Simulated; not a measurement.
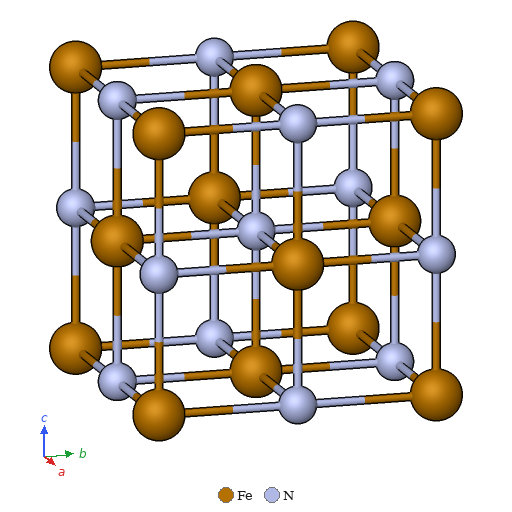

System: FeN, space group Fm-3m (No. 225) (cell built by us, not taken from a database). The picture shows the conventional cell.

Starting cell:
```xyz
2
Lattice="0.0000 2.0149 2.0149 2.0149 0.0000 2.0149 2.0149 2.0149 0.0000" Properties=species:S:1:pos:R:3 pbc="T T T"
Fe    0.0000    0.0000    0.0000
N     2.0149    2.0149    2.0149
```

Input of one of the runs behind the figure:
```
crystal:
  lattice:
    - [0.0, 2.0148994259, 2.0148994259]
    - [2.0148994259, 0.0, 2.0148994259]
    - [2.0148994259, 2.0148994259, 0.0]
  atoms:
    - { symbol: Fe, position: [0.0, 0.0, 0.0], spin: 3.0 }
    - { symbol: "N", position: [0.5, 0.5, 0.5] }
magnetization:
  spin_polarized: true
kpoints:
  mp_grid: { grid: [14, 14, 14] }
  band_path:
    path:
      - [0.0, 0.0, 0.0]
      - [0.5, 0.0, 0.5]
      - [0.625, 0.25, 0.625]
      - [0.375, 0.375, 0.75]
      - [0.0, 0.0, 0.0]
      - [0.5, 0.5, 0.5]
      - [0.5, 0.25, 0.75]
      - [0.5, 0.0, 0.5]
    npoints: 14
scf:
  occupations: { method: fermi_dirac, width: 0.05 }
hamiltonian:
  xc: pbe
  pseudopotentials: { kind: paw }
output:
  forces: true
  stress: true
  eigenvalues: true
  efg: { contact_densities: true }
  populations: true
  bader: true
  dos: { projected: true, de: 0.2, e_range: [-14, 8] }
  write_density: true
  write_potential: true
  elf: true
  volumetric_format: npy
```

Run as:
```bash
dft run input.yaml --threads 1 --pin off --max-ram 3072MiB --backend cpu --events-out ev --progress --plain --runs-dir out
```

Computed with an electronic-structure code: periodic Kohn-Sham DFT of a crystal at fixed atoms, scaled to the stated factor times the given cell; pressure positive in compression. Level: PBE, collinear spin. The state reached is ferromagnetic.

method frozen-core PAW; relativity scalar; k mesh 14×14×14; occupations Fermi–Dirac; smearing width 0.05 eV; wave cutoff 420 eV; PAW set soft_2.

V(given) is 8.18 Å³/atom.

Predict the pressure and cell moment against V/V(given). The V/V(given) takes the values 0.96, 0.98, 1.00, 1.02, 1.04.

The pressure goes from 10.2 GPa at V/V(given) 0.96 to −2.0 GPa at 1.04, not monotonically, and changes sign near 1.03. The cell moment rises from 1.507 μB at V/V(given) 0.96 to 2.388 μB at 1.04.

| V/V(given) | pressure (GPa) | cell moment (μB) |
| --- | --- | --- |
| 0.96 | 10.2 | 1.507 |
| 0.98 | 4.1 | 1.590 |
| 1.00 | 0.0 | 1.764 |
| 1.02 | 1.9 | 2.289 |
| 1.04 | −2.0 | 2.388 |

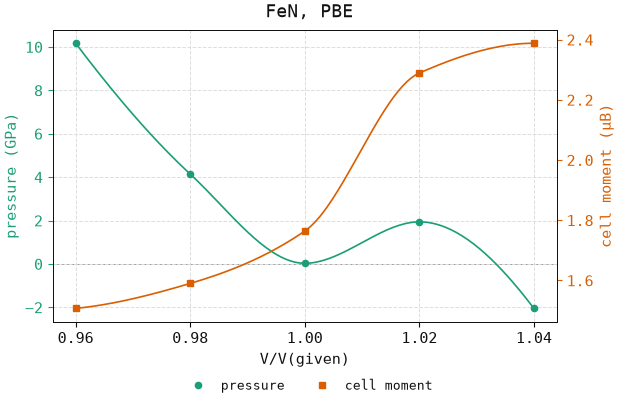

Keep in mind: the moment on Fe can depend on the start.

Run times: 5 timed runs behind this (inputs of 2 atoms) took 9.8 to 30 s of wall time each (median 17 s), on one thread (processor not recorded). The program was a development build.
